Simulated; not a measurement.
**Geometry relaxation of In5Sb2As3 (part 3 of 3)**

In5Sb2As3 (Pmm2, 10 atoms in the cell); DFT PBE, scalar-relativistic, plane waves, PAW, no spin polarisation; cutoff 420 eV, 12×8×4 k-mesh, Gaussian smearing of 0.1 eV. The structure was made by a generator, so it may or may not be a known phase.

Geometry of the input (Å; fractional positions):
```
2.9494  0.0000  0.0000
0.0000  5.6766  0.0000
0.0000  0.0000  15.4898
In 0.0000  0.0000  0.0000
In 0.0000  0.0000  0.2000
In 0.0000  0.0000  0.4000
In 0.0000  0.0000  0.6000
In 0.0000  0.0000  0.8000
Sb 0.0000  0.5000  0.1500
Sb 0.0000  0.5000  0.5500
As 0.0000  0.5000  0.3500
As 0.0000  0.5000  0.7500
As 0.0000  0.5000  0.9500
```

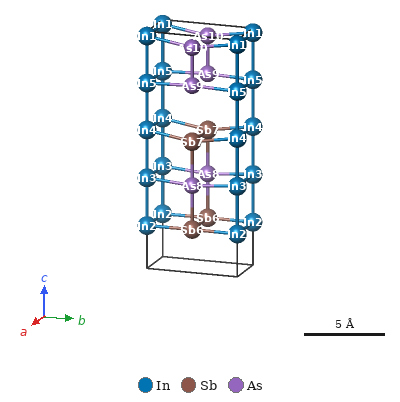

*The geometry at step 12 of the log (ball-and-stick view of the cell of the calculation, seen slightly off an axis; atoms are numbered from 1 in the order of the input).*

### Trajectory as extended XYZ, continued
```
10
Lattice="2.9686 0.0000 0.0000 0.0000 5.9106 0.0000 0.0000 0.0000 15.4373" Properties=species:S:1:pos:R:3:forces:R:3 step=6 energy=-55525.46203 pressure_GPa=0.21
In    0.0000    0.0000   -0.1678    0.0000   0.0000  -0.0086
In    0.0000    0.0000    2.9786    0.0000   0.0000  -0.0053
In    0.0000    0.0000    6.0628    0.0000   0.0000  -0.0346
In    0.0000    0.0000    9.1742    0.0000   0.0000   0.0040
In    0.0000    0.0000   12.1930    0.0000   0.0000  -0.0322
Sb    0.0000    2.9553    2.1213    0.0000   0.0000   0.1603
Sb    0.0000    2.9553    8.5061    0.0000   0.0000   0.0077
As    0.0000    2.9553    5.8254    0.0000   0.0000  -0.0769
As    0.0000    2.9553   12.0517    0.0000   0.0000  -0.1642
As    0.0000    2.9553   14.5819    0.0000   0.0000   0.1498
10
Lattice="2.9600 0.0000 0.0000 0.0000 5.9468 0.0000 0.0000 0.0000 15.6511" Properties=species:S:1:pos:R:3:forces:R:3 step=7 energy=-55525.46044 pressure_GPa=-0.71 accepted=F
In    0.0000    0.0000   -0.1980    0.0000   0.0000  -0.0382
In    0.0000    0.0000    2.9816    0.0000   0.0000  -0.0288
In    0.0000    0.0000    6.0730    0.0000   0.0000   0.0398
In    0.0000    0.0000    9.2359    0.0000   0.0000  -0.0060
In    0.0000    0.0000   12.3014    0.0000   0.0000   0.0197
Sb    0.0000    2.9734    2.3473    0.0000   0.0000   0.0051
Sb    0.0000    2.9734    8.5918    0.0000   0.0000  -0.2529
As    0.0000    2.9734    5.8491    0.0000   0.0000   0.1598
As    0.0000    2.9734   12.2727    0.0000   0.0000   0.3840
As    0.0000    2.9734   14.8880    0.0000   0.0000  -0.2822
10
Lattice="2.9624 0.0000 0.0000 0.0000 5.9304 0.0000 0.0000 0.0000 15.4790" Properties=species:S:1:pos:R:3:forces:R:3 step=8 energy=-55525.48129 pressure_GPa=-0.04
In    0.0000    0.0000   -0.1813    0.0000   0.0000  -0.0170
In    0.0000    0.0000    2.9713    0.0000   0.0000  -0.0135
In    0.0000    0.0000    6.0523    0.0000   0.0000  -0.0109
In    0.0000    0.0000    9.1746    0.0000   0.0000  -0.0121
In    0.0000    0.0000   12.2024    0.0000   0.0000  -0.0049
Sb    0.0000    2.9652    2.2230    0.0000   0.0000   0.0904
Sb    0.0000    2.9652    8.4955    0.0000   0.0000  -0.0079
As    0.0000    2.9652    5.8054    0.0000   0.0000  -0.0547
As    0.0000    2.9652   12.1134    0.0000   0.0000   0.0496
As    0.0000    2.9652   14.6686    0.0000   0.0000  -0.0190
10
Lattice="2.9591 0.0000 0.0000 0.0000 5.9430 0.0000 0.0000 0.0000 15.4759" Properties=species:S:1:pos:R:3:forces:R:3 step=9 energy=-55525.49678 pressure_GPa=-0.02
In    0.0000    0.0000   -0.2094    0.0000   0.0000   0.0014
In    0.0000    0.0000    2.9406    0.0000   0.0000  -0.0170
In    0.0000    0.0000    6.0203    0.0000   0.0000  -0.0061
In    0.0000    0.0000    9.1426    0.0000   0.0000  -0.0147
In    0.0000    0.0000   12.1760    0.0000   0.0000  -0.0036
Sb    0.0000    2.9715    2.3224    0.0000   0.0000   0.0919
Sb    0.0000    2.9715    8.4641    0.0000   0.0000   0.0150
As    0.0000    2.9715    5.7665    0.0000   0.0000  -0.0812
As    0.0000    2.9715   12.1752    0.0000   0.0000   0.0463
As    0.0000    2.9715   14.7121    0.0000   0.0000  -0.0321
10
Lattice="2.9562 0.0000 0.0000 0.0000 5.9694 0.0000 0.0000 0.0000 15.4105" Properties=species:S:1:pos:R:3:forces:R:3 step=10 energy=-55525.52248 pressure_GPa=-0.06
In    0.0000    0.0000   -0.2305    0.0000   0.0000   0.0135
In    0.0000    0.0000    2.8974    0.0000   0.0000  -0.0446
In    0.0000    0.0000    5.9641    0.0000   0.0000  -0.0032
In    0.0000    0.0000    9.0735    0.0000   0.0000  -0.0201
In    0.0000    0.0000   12.1068    0.0000   0.0000   0.0056
Sb    0.0000    2.9847    2.4580    0.0000   0.0000   0.1173
Sb    0.0000    2.9847    8.4035    0.0000   0.0000  -0.0190
As    0.0000    2.9847    5.6572    0.0000   0.0000  -0.0456
As    0.0000    2.9847   12.1773    0.0000   0.0000   0.0391
As    0.0000    2.9847   14.6928    0.0000   0.0000  -0.0429
10
Lattice="2.9531 0.0000 0.0000 0.0000 5.9946 0.0000 0.0000 0.0000 15.3417" Properties=species:S:1:pos:R:3:forces:R:3 step=11 energy=-55525.54000 pressure_GPa=0.22
In    0.0000    0.0000   -0.2580    0.0000   0.0000   0.0417
In    0.0000    0.0000    2.8422    0.0000   0.0000  -0.0931
In    0.0000    0.0000    5.8982    0.0000   0.0000  -0.0039
In    0.0000    0.0000    8.9955    0.0000   0.0000  -0.0112
In    0.0000    0.0000   12.0316    0.0000   0.0000  -0.0014
Sb    0.0000    2.9973    2.6372    0.0000   0.0000  -0.0394
Sb    0.0000    2.9973    8.3322    0.0000   0.0000   0.1529
As    0.0000    2.9973    5.5400    0.0000   0.0000  -0.0012
As    0.0000    2.9973   12.1838    0.0000   0.0000  -0.0155
As    0.0000    2.9973   14.6705    0.0000   0.0000  -0.0287
10
Lattice="2.9523 0.0000 0.0000 0.0000 6.0058 0.0000 0.0000 0.0000 15.4181" Properties=species:S:1:pos:R:3:forces:R:3 step=12 energy=-55525.55228 pressure_GPa=0.01
In    0.0000    0.0000   -0.3043    0.0000   0.0000   0.0115
In    0.0000    0.0000    2.7857    0.0000   0.0000  -0.0586
In    0.0000    0.0000    5.8908    0.0000   0.0000  -0.0073
In    0.0000    0.0000    9.0058    0.0000   0.0000  -0.0119
In    0.0000    0.0000   12.0569    0.0000   0.0000  -0.0126
Sb    0.0000    3.0029    2.8018    0.0000   0.0000  -0.0251
Sb    0.0000    3.0029    8.5183    0.0000   0.0000   0.0091
As    0.0000    3.0029    5.6659    0.0000   0.0000   0.0273
As    0.0000    3.0029   12.1720    0.0000   0.0000  -0.0023
As    0.0000    3.0029   14.6429    0.0000   0.0000   0.0698
10
Lattice="2.9544 0.0000 0.0000 0.0000 6.0167 0.0000 0.0000 0.0000 15.3921" Properties=species:S:1:pos:R:3:forces:R:3 step=13 energy=-55525.55930 pressure_GPa=-0.06
In    0.0000    0.0000   -0.3501    0.0000   0.0000  -0.0037
In    0.0000    0.0000    2.7103    0.0000   0.0000  -0.0082
In    0.0000    0.0000    5.8228    0.0000   0.0000  -0.0144
In    0.0000    0.0000    8.9368    0.0000   0.0000   0.0054
In    0.0000    0.0000   11.9898    0.0000   0.0000  -0.0063
Sb    0.0000    3.0084    2.8346    0.0000   0.0000   0.0075
Sb    0.0000    3.0084    8.5547    0.0000   0.0000   0.0011
As    0.0000    3.0084    5.7049    0.0000   0.0000   0.0127
As    0.0000    3.0084   12.2163    0.0000   0.0000  -0.0044
As    0.0000    3.0084   14.6924    0.0000   0.0000   0.0104
10
Lattice="2.9523 0.0000 0.0000 0.0000 6.0064 0.0000 0.0000 0.0000 15.3751" Properties=species:S:1:pos:R:3:forces:R:3 step=14 energy=-55525.56051 pressure_GPa=0.11
In    0.0000    0.0000   -0.3749    0.0000   0.0000  -0.0053
In    0.0000    0.0000    2.6752    0.0000   0.0000  -0.0040
In    0.0000    0.0000    5.7869    0.0000   0.0000   0.0011
In    0.0000    0.0000    8.9055    0.0000   0.0000  -0.0041
In    0.0000    0.0000   11.9522    0.0000   0.0000   0.0019
Sb    0.0000    3.0032    2.8729    0.0000   0.0000  -0.0113
Sb    0.0000    3.0032    8.5792    0.0000   0.0000   0.0231
As    0.0000    3.0032    5.7350    0.0000   0.0000  -0.0021
As    0.0000    3.0032   12.2114    0.0000   0.0000  -0.0024
As    0.0000    3.0032   14.6883    0.0000   0.0000   0.0031
10
Lattice="2.9539 0.0000 0.0000 0.0000 6.0138 0.0000 0.0000 0.0000 15.3796" Properties=species:S:1:pos:R:3:forces:R:3 step=15 energy=-55525.56091 pressure_GPa=0.01
In    0.0000    0.0000   -0.3946    0.0000   0.0000  -0.0053
In    0.0000    0.0000    2.6516    0.0000   0.0000   0.0095
In    0.0000    0.0000    5.7699    0.0000   0.0000  -0.0001
In    0.0000    0.0000    8.8902    0.0000   0.0000  -0.0048
In    0.0000    0.0000   11.9390    0.0000   0.0000   0.0010
Sb    0.0000    3.0069    2.9017    0.0000   0.0000  -0.0043
Sb    0.0000    3.0069    8.6126    0.0000   0.0000   0.0079
As    0.0000    3.0069    5.7591    0.0000   0.0000   0.0013
As    0.0000    3.0069   12.2240    0.0000   0.0000  -0.0115
As    0.0000    3.0069   14.6998    0.0000   0.0000   0.0062
10
Lattice="2.9545 0.0000 0.0000 0.0000 6.0123 0.0000 0.0000 0.0000 15.3825" Properties=species:S:1:pos:R:3:forces:R:3 step=16 energy=-55525.56085 pressure_GPa=-0.02 accepted=F
In    0.0000    0.0000   -0.3981    0.0000   0.0000   0.0006
In    0.0000    0.0000    2.6526    0.0000   0.0000   0.0020
In    0.0000    0.0000    5.7699    0.0000   0.0000   0.0011
In    0.0000    0.0000    8.8886    0.0000   0.0000  -0.0034
In    0.0000    0.0000   11.9377    0.0000   0.0000   0.0005
Sb    0.0000    3.0061    2.9011    0.0000   0.0000   0.0194
Sb    0.0000    3.0061    8.6231    0.0000   0.0000  -0.0041
As    0.0000    3.0061    5.7717    0.0000   0.0000  -0.0168
As    0.0000    3.0061   12.2210    0.0000   0.0000   0.0046
As    0.0000    3.0061   14.6992    0.0000   0.0000  -0.0039
10
Lattice="2.9544 0.0000 0.0000 0.0000 6.0134 0.0000 0.0000 0.0000 15.3765" Properties=species:S:1:pos:R:3:forces:R:3 step=17 energy=-55525.56098 pressure_GPa=0.00
In    0.0000    0.0000   -0.3958    0.0000   0.0000  -0.0018
In    0.0000    0.0000    2.6527    0.0000   0.0000   0.0031
In    0.0000    0.0000    5.7685    0.0000   0.0000  -0.0001
In    0.0000    0.0000    8.8854    0.0000   0.0000  -0.0018
In    0.0000    0.0000   11.9345    0.0000   0.0000   0.0002
Sb    0.0000    3.0067    2.9029    0.0000   0.0000  -0.0012
Sb    0.0000    3.0067    8.6166    0.0000   0.0000   0.0032
As    0.0000    3.0067    5.7610    0.0000   0.0000   0.0006
As    0.0000    3.0067   12.2177    0.0000   0.0000  -0.0047
As    0.0000    3.0067   14.6947    0.0000   0.0000   0.0025
10
Lattice="2.9544 0.0000 0.0000 0.0000 6.0134 0.0000 0.0000 0.0000 15.3765" Properties=species:S:1:pos:R:3:forces:R:3 step=18 energy=-55525.56401 pressure_GPa=0.00
In    0.0000    0.0000   -0.3958    0.0000   0.0000  -0.0017
In    0.0000    0.0000    2.6527    0.0000   0.0000   0.0031
In    0.0000    0.0000    5.7685    0.0000   0.0000  -0.0001
In    0.0000    0.0000    8.8854    0.0000   0.0000  -0.0018
In    0.0000    0.0000   11.9345    0.0000   0.0000   0.0002
Sb    0.0000    3.0067    2.9029    0.0000   0.0000  -0.0011
Sb    0.0000    3.0067    8.6166    0.0000   0.0000   0.0031
As    0.0000    3.0067    5.7610    0.0000   0.0000   0.0006
As    0.0000    3.0067   12.2177    0.0000   0.0000  -0.0046
As    0.0000    3.0067   14.6947    0.0000   0.0000   0.0024
```

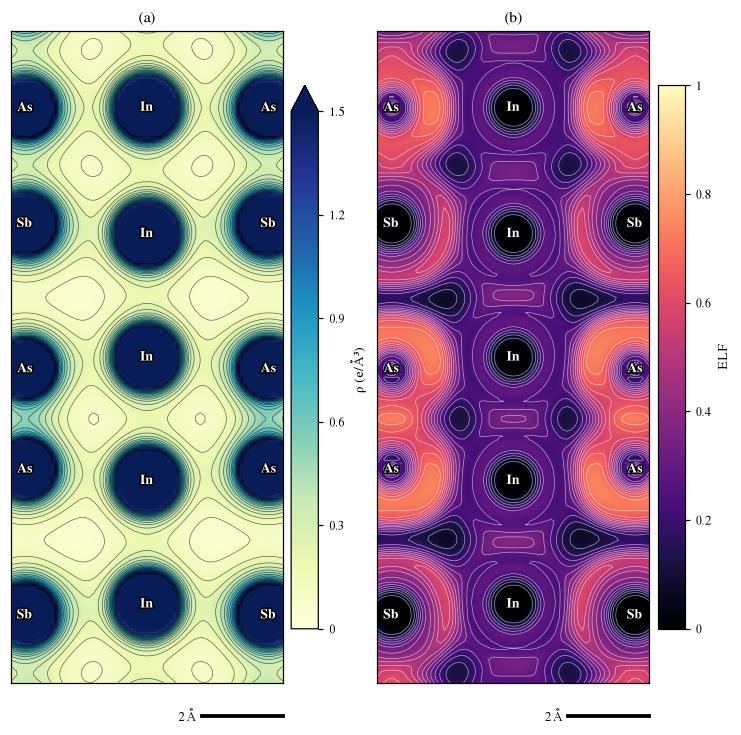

*(a) valence electron density; (b) electron localisation function on the (100) plane of the conventional cell.*

Atoms in the plane: In, Sb and As. As–As (2.48 Å): ρ is about 0.53 e/Å³ halfway; the ELF peaks at about 0.75 between the atoms, which marks a covalent bond. Sb–As (2.86 Å): ρ is about 0.31 e/Å³ halfway; the ELF is about 0.55 at the midpoint. In–As (3.01 Å): ρ is about 0.22 e/Å³ halfway; the ELF peaks at about 0.75 in the valence shell of As, 0.9 Å from its nucleus, and drops to about 0.20 between the two atoms. In–Sb (3.02 Å): the density is about 0.25 e/Å³ at the midpoint; the ELF is about 0.50 at the midpoint (no localised pair between them). In–In (3.05 Å): the density is about 0.19 e/Å³ at the midpoint; the ELF is about 0.35 at the midpoint (no shared electron pair). Away from the nuclei the density in this plane falls to 0.04 e/Å³ at its lowest. In a PAW calculation such maps are meaningful between the atoms, not at the nuclei.

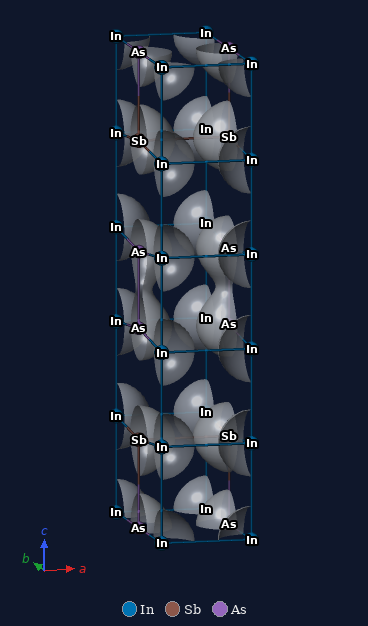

*Isosurface of the valence charge density (pseudo) at 0.4 e/Å³ (grey), seen slightly off an axis. Sticks mark near contacts. The outline is the cell set on symmetry axes.*

At this value the density breaks into separate islands; it holds about 80 % of the electrons treated as valence (semicore included). It is pinched off along the Sb–As (2.86 Å), In–In (2.95 Å) and Sb–Sb (2.95 Å) contacts. On the grid the lowest density along these lines, outside the cores, is 0.53 e/Å³ (As–As, 2.48 Å), 0.31 e/Å³ (Sb–As, 2.86 Å), 0.23 e/Å³ (In–In, 2.95 Å) and 0.3 e/Å³ (Sb–Sb, 2.95 Å).

Time and hardware: the PBE cell relaxation behind this (10 atoms in its input) took 70 min of wall time on one thread of Intel Xeon Platinum 8488C (Sapphire Rapids), with a peak memory of 1.9 GiB. The command was `dft run input.yaml --threads 1 --pin off --max-ram 2560MiB --backend cpu --events-out ev --progress --plain --runs-dir out`. The host was shared, so the time is rough. The program was a development build.
